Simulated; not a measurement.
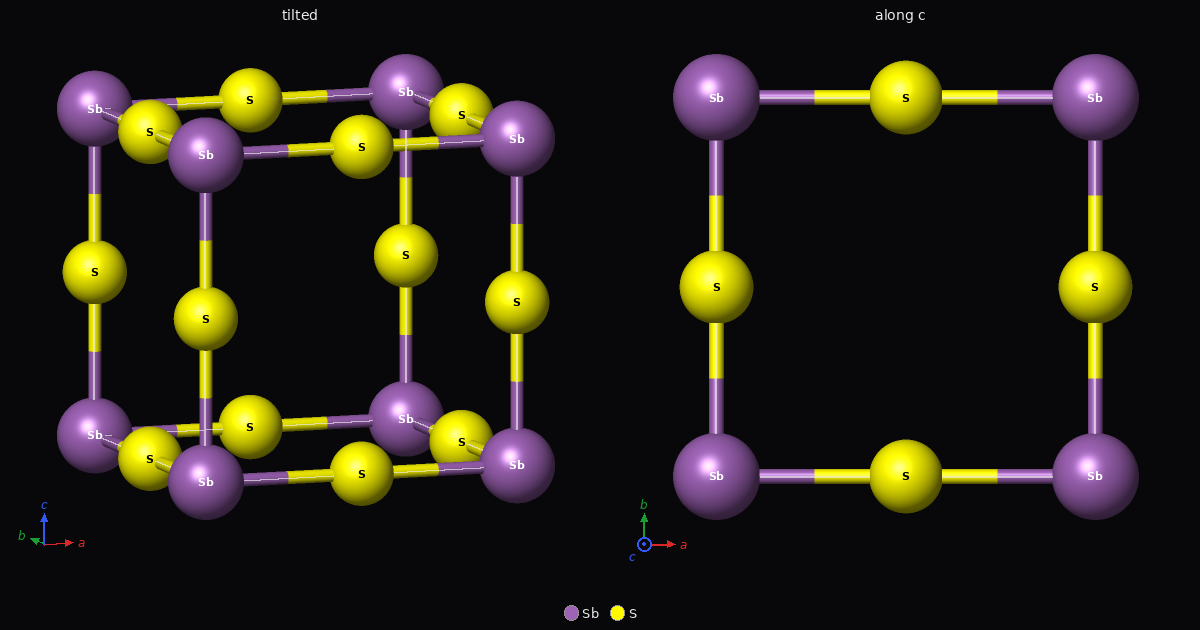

Crystal structure, ball-and-stick style, seen slightly off an axis and along the c axis. Thin lines show the conventional unit cell, with boundary atoms drawn in all their periodic places. Cell: a = 5.06 Å, b = 5.06 Å, c = 5.06 Å, α = 90.00°, β = 90.00°, γ = 90.00°.

Provenance: a random cell made by a generator, so it need not be a real form of the compound. Earlier steps of the study, as a rule a relaxation of our own, may have changed the cell and positions, so they can lie some per cent off the listed ones. It went into a calculation with the program.

**In words:**

Chemical formula SbS$_{3}$. Its lattice is primitive cubic, its space group Pm-3m (No. 221). The structure type is ReO₃ type. Counting shared atoms by their share gives 1 Sb, 3 S, or 4 atoms. Sb is linked to six S in an octahedral arrangement at about 2.5 Å. About every S there are two Sb in a linear arrangement at about 2.5 Å. The bonds build a three-dimensional framework.

Results below were computed with DFT PBE, scalar-relativistic, plane waves, PAW; the settings were cutoff 420 eV, the zone sampled with 10×10×10 points, Gaussian smearing of 0.1 eV, no spin polarisation.

**Predict the gap.**

No gap: in this calculation bands cross the Fermi level.

**Predict the Bader charges.**

Sb +1.51 e; S -0.50 e.

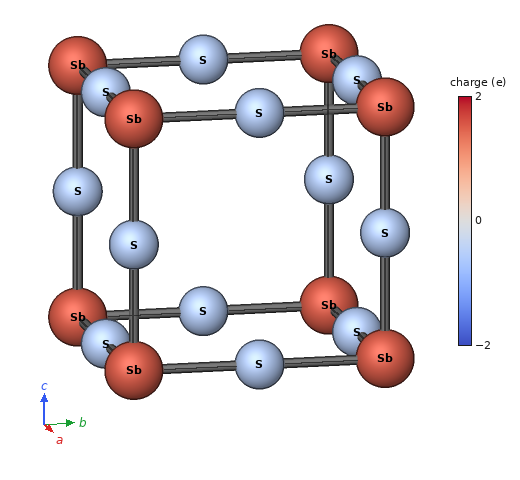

The atoms coloured by those charges. The run's cell of 4 atoms is drawn.

**Is this the optimised geometry for these settings?**

Yes. All forces vanish to within 0.01 eV/Å. The pressure is 0.0 GPa, close to zero.

Timing: the PBE single point behind this (4 atoms in its input) took 1.8 min of wall time on one thread of Intel Xeon at 2.5 GHz (Skylake/Cascade Lake), with a peak memory of 0.5 GiB. Command: `dft run input.yaml --threads 1 --pin off --max-ram 2560MiB --backend cpu --events-out ev --progress --plain --runs-dir out`. The host was shared with other jobs. The program was a development build.
